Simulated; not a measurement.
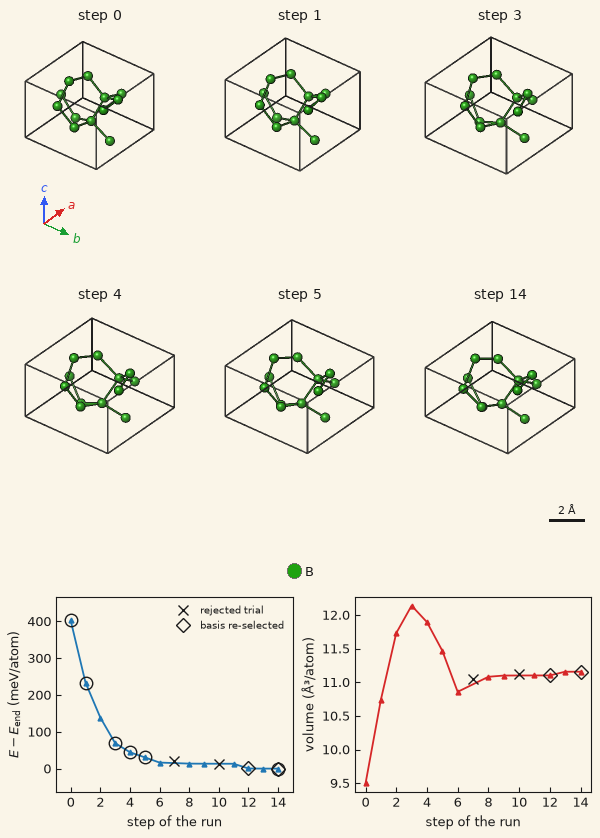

Frames of a relaxation of solid B (a generated structure, set up in P4_322) (coarse preliminary run), marked on the history of the run. A ball-and-stick model of the cell of the calculation, seen from a free direction.

These are results of DFT PBE, scalar-relativistic, plane waves, PAW, not measurements.

The input:
```yaml
crystal:
  lattice:
    - [5.35645144, 0.0, 0.0]
    - [0.0, 5.35645144, 0.0]
    - [0.0, 0.0, 3.9713836]
  atoms:
    - { symbol: B, position: [0.13085026, 0.39858158, 0.90078482] }
    - { symbol: B, position: [0.86914974, 0.60141842, 0.40078482] }
    - { symbol: B, position: [0.60141842, 0.13085026, 0.65078482] }
    - { symbol: B, position: [0.39858158, 0.86914974, 0.15078482] }
    - { symbol: B, position: [0.86914974, 0.39858158, 0.09921518] }
    - { symbol: B, position: [0.13085026, 0.60141842, 0.59921518] }
    - { symbol: B, position: [0.39858158, 0.13085026, 0.34921518] }
    - { symbol: B, position: [0.60141842, 0.86914974, 0.84921518] }
    - { symbol: B, position: [0.61817291, 0.61817291, 0.625] }
    - { symbol: B, position: [0.38182709, 0.38182709, 0.125] }
    - { symbol: B, position: [0.38182709, 0.61817291, 0.375] }
    - { symbol: B, position: [0.61817291, 0.38182709, 0.875] }
basis:
  ecutwfc: 420
kpoints:
  mp_grid: { grid: [4, 4, 4] }
hamiltonian:
  xc: pbe
scf:
  occupations: { method: gaussian, width: 0.1 }
  lower_state_search: "off"
output:
  forces: true
  stress: true
  eigenvalues: true
relax:
  adjacent_minimum: "off"
  f_tol: 0.04
  max_steps: 70
  cell: { stress_tol: 0.4 }
```

Command:
```bash
dft run input.yaml --threads 1 --pin off --max-ram 2560MiB --backend cpu --events-out ev --progress --plain --runs-dir out
```

Q: Describe the path.

A: The largest moves relative to the cell, 0.27 Å, are those of 8 atoms (B1, B2, B3, B4 and others). B5 goes roughly along [0 1 −3]. The drawn cell changes as follows: a = b 5.356 → 6.228 Å (+16.3 %), c 3.971 → 3.451 Å (−13.1 %); the volume changes by +17.5 %. Near-neighbour distances that change, for instance: B1–B6 2.979 → 2.192 Å, B1–B6 (another image) 1.617 → 1.915 Å, B10–B11 1.609 → 1.767 Å, B1–B10 1.615 → 1.644 Å. Bond angles that change, for instance: B8–B3–B12 117.1° → 154.6°, B2–B9–B11 108.3° → 131.9°, B7–B3–B8 111.3° → 94.8°. The space group stays P4_322 (No. 95). The energy falls by 402 meV per atom in 10 accepted moves (14 points after the start). The largest force component goes from 0.97 to 0.019 eV/Å. Pressure: 28.73 GPa at the start and 0.11 GPa at the end. The line search rejected the trial steps at points 7, 10 of the run, counted from 0. The SCF was repeated twice at an unchanged geometry on a basis and grid sized afresh for the cell, which shifted the energy by 12.8 meV per atom at most. Cost: 2.8 min on 1 thread of Intel(R) Xeon(R) Processor @ 2.50GHz (Skylake/Cascade Lake) (shared host), peak memory 0.37 GiB. Energy changes below include the shifts from bases selected anew. From step 0 to 1: B atoms move most (0.08 Å), volume +13.1 %, energy −169 meV per atom. From step 1 to 3: B atoms move most (0.24 Å), volume +13.0 %, energy −164 meV per atom. From step 3 to 4: B atoms move most (0.06 Å), volume −2.0 %, energy −24.7 meV per atom. From step 4 to 5: B atoms move most (0.05 Å), volume −3.6 %, energy −13.9 meV per atom. From step 5 to 14: B atoms move most (0.11 Å), volume −2.7 %, energy −30.6 meV per atom.

```json
{"step": "0", "E − E(0), meV/atom": "0.00", "largest force component, eV/Å": "0.9746", "pressure, GPa": "28.73", "volume, Å³/atom": "9.495", "note": ""}
{"step": "1", "E − E(0), meV/atom": "-168.73", "largest force component, eV/Å": "0.9457", "pressure, GPa": "11.21", "volume, Å³/atom": "10.741", "note": ""}
{"step": "2", "E − E(0), meV/atom": "-263.68", "largest force component, eV/Å": "0.8855", "pressure, GPa": "1.66", "volume, Å³/atom": "11.731", "note": ""}
{"step": "3", "E − E(0), meV/atom": "-333.19", "largest force component, eV/Å": "0.6875", "pressure, GPa": "-2.98", "volume, Å³/atom": "12.139", "note": ""}
{"step": "4", "E − E(0), meV/atom": "-357.86", "largest force component, eV/Å": "0.3010", "pressure, GPa": "-2.86", "volume, Å³/atom": "11.894", "note": ""}
{"step": "5", "E − E(0), meV/atom": "-371.73", "largest force component, eV/Å": "0.2581", "pressure, GPa": "-0.62", "volume, Å³/atom": "11.469", "note": ""}
{"step": "6", "E − E(0), meV/atom": "-385.90", "largest force component, eV/Å": "0.1882", "pressure, GPa": "2.19", "volume, Å³/atom": "10.858", "note": ""}
{"step": "7", "E − E(0), meV/atom": "-380.41", "largest force component, eV/Å": "0.4228", "pressure, GPa": "1.44", "volume, Å³/atom": "11.047", "note": "rejected"}
{"step": "8", "E − E(0), meV/atom": "-388.76", "largest force component, eV/Å": "0.1981", "pressure, GPa": "-0.18", "volume, Å³/atom": "11.081", "note": ""}
{"step": "9", "E − E(0), meV/atom": "-389.00", "largest force component, eV/Å": "0.0149", "pressure, GPa": "0.31", "volume, Å³/atom": "11.100", "note": ""}
{"step": "10", "E − E(0), meV/atom": "-388.93", "largest force component, eV/Å": "0.0861", "pressure, GPa": "-0.21", "volume, Å³/atom": "11.117", "note": "rejected"}
{"step": "11", "E − E(0), meV/atom": "-389.14", "largest force component, eV/Å": "0.0010", "pressure, GPa": "0.05", "volume, Å³/atom": "11.101", "note": ""}
{"step": "12", "E − E(0), meV/atom": "-401.96", "largest force component, eV/Å": "0.0087", "pressure, GPa": "1.01", "volume, Å³/atom": "11.101", "note": "same geometry, new basis"}
{"step": "13", "E − E(0), meV/atom": "-402.30", "largest force component, eV/Å": "0.0185", "pressure, GPa": "0.11", "volume, Å³/atom": "11.157", "note": ""}
{"step": "14", "E − E(0), meV/atom": "-402.36", "largest force component, eV/Å": "0.0185", "pressure, GPa": "0.11", "volume, Å³/atom": "11.157", "note": "same geometry, new basis"}
```

Limits of the set-up: the k-point mesh may be coarse for a cell with partly filled bands.
